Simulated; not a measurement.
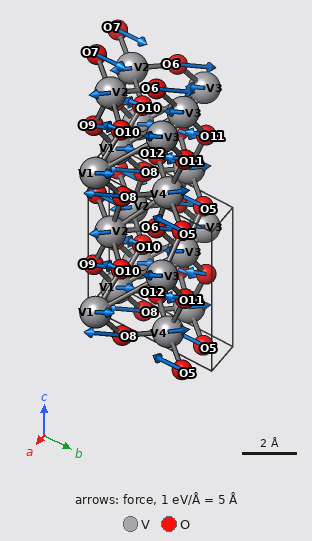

Starting geometry of solid VO₂ (a generated structure, set up in P2_1/c) with the computed forces as blue arrows. The picture is a ball-and-stick view of the reduced cell, repeated 2 × 1 × 2 with one cell outlined, seen slightly off an axis. Lengths and directions refer to the drawn axes.

Computed with DFT, PBE, plane-wave PAW, default files, scalar-relativistic, frozen cores. (plane-wave cutoff 420 eV; k-point mesh 8 × 8 × 8; occupations fermi dirac; smearing width 0.05 eV; collinear spin; potentials kind: paw, frozen_core: stored; atoms relaxed in a fixed cell; force threshold 0.02 eV/Å; at most 60 steps)

Is this structure relaxed? If not, where do the atoms go?

It isn't relaxed: the largest force vector, on O atoms, is 0.34 eV/Å. The final displacements follow the starting forces only in part (cosine between the two patterns 0.33). After 4 accepted moves (5 points after the start) the energy has fallen by 2.3 meV per atom. Largest force component: 0.26 eV/Å at the start, 0.019 eV/Å at the end. 1 step only repeated the SCF at the same geometry. The largest moves, 0.10 Å, are those of V1, V2, V3 and V4. V4 goes roughly along [1 3 0]. By element the largest moves are V 0.10 Å, O 0.05 Å. The cell stays as it was. Near-neighbour distances that change, for instance: V1–V3 2.929 → 2.801 Å, V1–V3 (another image) 2.699 → 2.819 Å, V1–O5 1.842 → 1.898 Å, V1–O8 1.950 → 1.896 Å. Bond angles that change, for instance: V1–O12–V3 99.0° → 94.9°, V1–O5–V3 92.1° → 95.4°, V1–O5–V4 134.4° → 131.2°. The space group stays P2_1/c (No. 14). Cost: 120 s on 4 threads of Intel(R) Xeon(R) 6975P-C (Granite Rapids) (shared host), peak memory 2.3 GiB.
